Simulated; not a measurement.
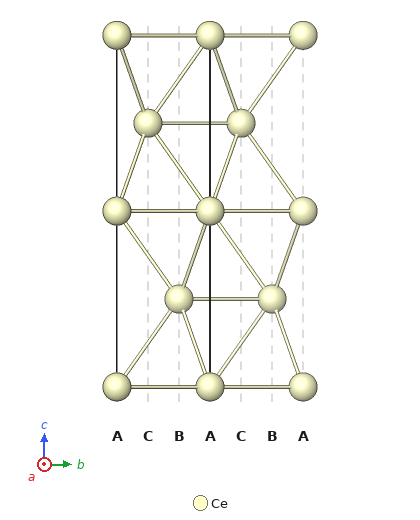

The picture looks along a close-packed row of the hexagonal mesh; c points upwards. The dashed lines mark the three columns A (0, 0), B (1/3, 2/3) and C (2/3, 1/3). The sequence starts with the first layer at or above the cell's origin.

Ce (space group P6_3/mmc, No. 194): coordinates from a relaxation with DFT PBE, scalar-relativistic, plane waves, PAW; the starting structure was generated, so it need not be a known form of this composition.

> Read off the stacking sequence over one period.

Ce(A) – Ce(B) – Ce(A) – Ce(C) (four layers in 11.01 Å).

> Taking all atoms as equal spheres, what packing is it?

As equal spheres, ABAC: a mixed close packing, (ch) in Jagodzinski's notation.

> What short polytype symbol fits?

Polytype symbol 4H, Ramsdell's symbol (number of layers in the repeat and lattice).

Heights of the layers:

| layer | atoms (column) | height (Å) | to next (Å) |
| --- | --- | --- | --- |
| 1 | Ce(A) | 0.00 | 2.75 |
| 2 | Ce(B) | 2.75 | 2.75 |
| 3 | Ce(A) | 5.51 | 2.75 |
| 4 | Ce(C) | 8.26 | 2.75 |

Time and hardware: the PBE cell relaxation behind this (4 atoms in its input) took 54 s of wall time on 2 threads (processor not recorded). The program was a development build.
